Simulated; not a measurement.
# Calculations on CO

### Relaxation

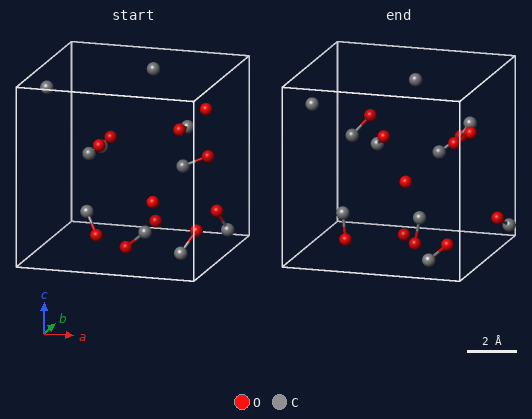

The structure of an amorphous cell of composition CO before (left) and after (right) a relaxation, at one scale.

The picture is a ball-and-stick view of the cell of the calculation, seen slightly off an axis.

The cell holds 10 CO. The run prepares the start of a later molecular dynamics calculation, from a guessed geometry.

Method: DFT PBE-D3(BJ), scalar-relativistic, plane waves, PAW. Set-up: plane-wave cutoff 420 eV; k-point mesh 1 × 1 × 1; occupations fermi dirac; smearing width 0.05 eV; no spin polarisation; atoms relaxed in a fixed cell; force threshold 0.3 eV/Å; at most 15 steps.

**Describe what moved and what it gained.**

The largest move is that of an O atom, 1.15 Å roughly along [−1 1 1]. By element the largest moves are O 1.15 Å, C 0.89 Å. The cell doesn't change. Near-neighbour distances that change, for instance: C–O 1.150 → 1.135 Å. After 11 accepted moves (13 points after the start) the energy has fallen by 77.5 meV per atom. Largest force component: 2.1 eV/Å at the start, 0.29 eV/Å at the end. The line search rejected the trial step at point 7 of the run, counted from 0. 1 step only repeated the SCF at the same geometry. The run took 43 s on 1 thread of Intel(R) Xeon(R) Processor @ 2.70GHz (shared host), peak memory 0.46 GiB.

Limits of the set-up: the periodic images lie only 7.7 Å apart, so the values are limited by the cell's size.

### Dynamics

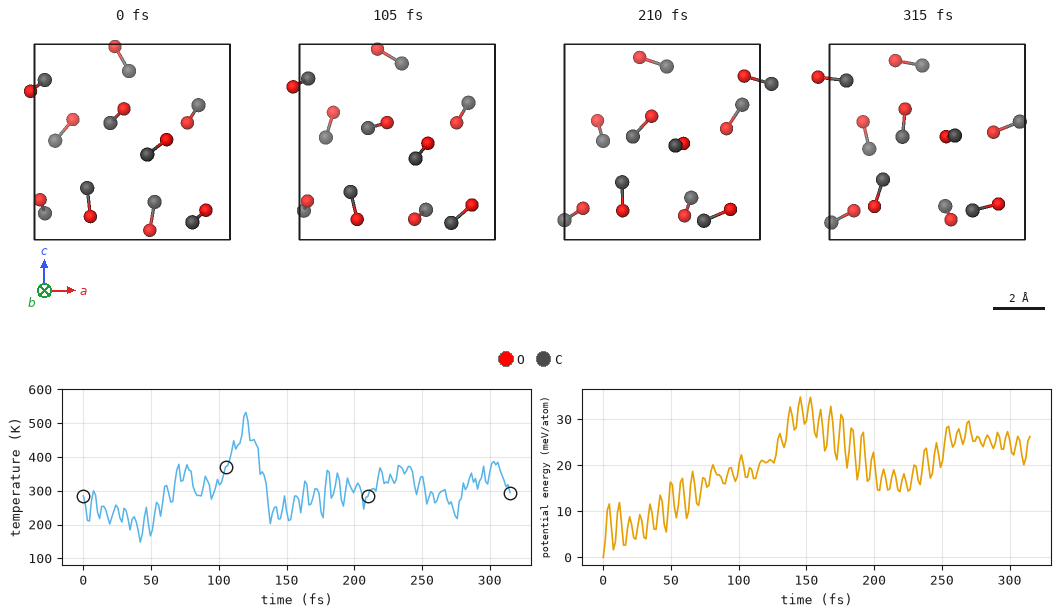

A Born-Oppenheimer molecular dynamics run of a periodic cell with 10 CO at 1.002 g/cm³, 315 fs long. Frames and the history of the run. Style: ball-and-stick. Shown: the simulation cell, along the b axis. Atoms that leave the cell re-enter on the other side.

All numbers below come from DFT PBE-D3(BJ), scalar-relativistic, plane waves, PAW. Set-up: plane-wave cutoff 420 eV; k-point mesh 1 × 1 × 1; Fermi-Dirac smearing 0.05 eV; Langevin thermostat (NVT); set temperature 300 K; time step 1.5 fs; friction 0.02 per fs.

What do the frames and curves show?

Answer. Over the second half the temperature averages 312 K (spread ±39 K). The potential energy in the second half lies on average 22.9 meV per atom above the first frame. In the second half of the run the atoms are, in the root-mean-square, this far from where they began (common drift taken out): C 0.74 Å, O 0.64 Å. The heavy atoms stay within a fraction of a molecule's size of their starting places; so short a run doesn't tell a liquid from a solid.

Limits of the set-up: the periodic images lie only 7.7 Å apart, so the values are limited by the cell's size.

Cost: 9.8 min on 1 thread of Intel(R) Xeon(R) Processor @ 2.70GHz (shared host), peak memory 0.48 GiB.

### Energy conservation

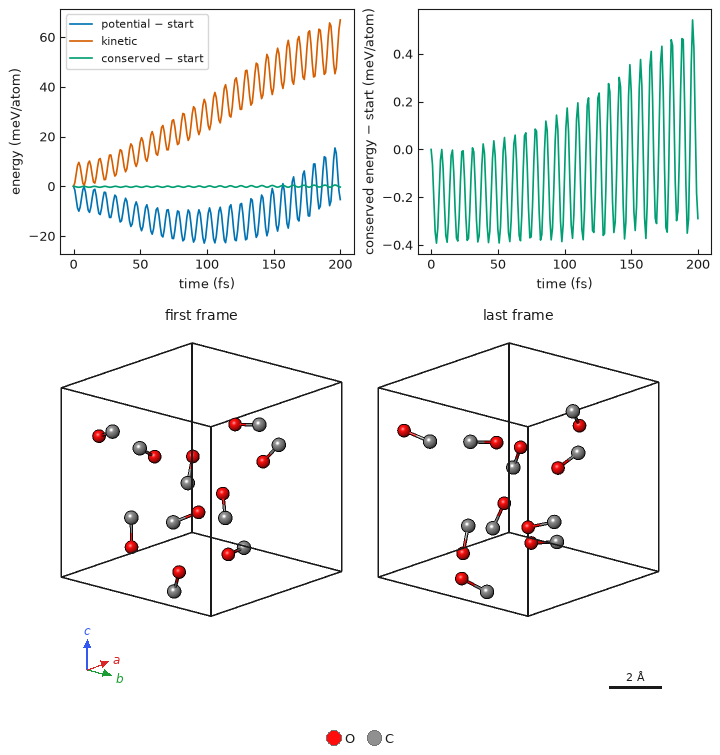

First-principles dynamics of a periodic cell with 10 CO at 1.002 g/cm³, 200 fs long. It starts from the last geometry of an earlier run. Style: ball-and-stick. Shown: the simulation cell, from a free direction.

These are results of DFT PBE-D3(BJ), scalar-relativistic, plane waves, PAW, not measurements. Settings: plane-wave cutoff 420 eV; k-point mesh 1 × 1 × 1; Fermi-Dirac smearing 0.05 eV; Nosé-Hoover thermostat (NVT); set temperature 300 K; time step 1 fs; thermostat time 100.0 fs.

Q: Check the integration.

A: The conserved quantity stays between −0.39 and 0.54 meV per atom of its start. A straight-line fit has a slope that amounts to +0.31 meV per atom over 200 fs (1.0 % of the mean kinetic energy), and the ripple about it is 1.2 % of the kinetic energy's fluctuation. With a drift under 2 % and a ripple under 7 %, the integration is accurate. The atoms start at rest, so the thermostat has only the motion that the forces set off to work on. The mean temperature in the second half is 365 K (standard deviation 86 K). The potential energy still changes at the end, so equilibrium isn't shown. The potential energy in the second half lies on average 8.1 meV per atom below the first frame.

Limits of the set-up: the periodic images lie only 7.7 Å apart, so the values are limited by the cell's size.

The run took 8 min on 1 thread of Intel(R) Xeon(R) Processor @ 2.70GHz, with other jobs on the host, peak memory 0.48 GiB.
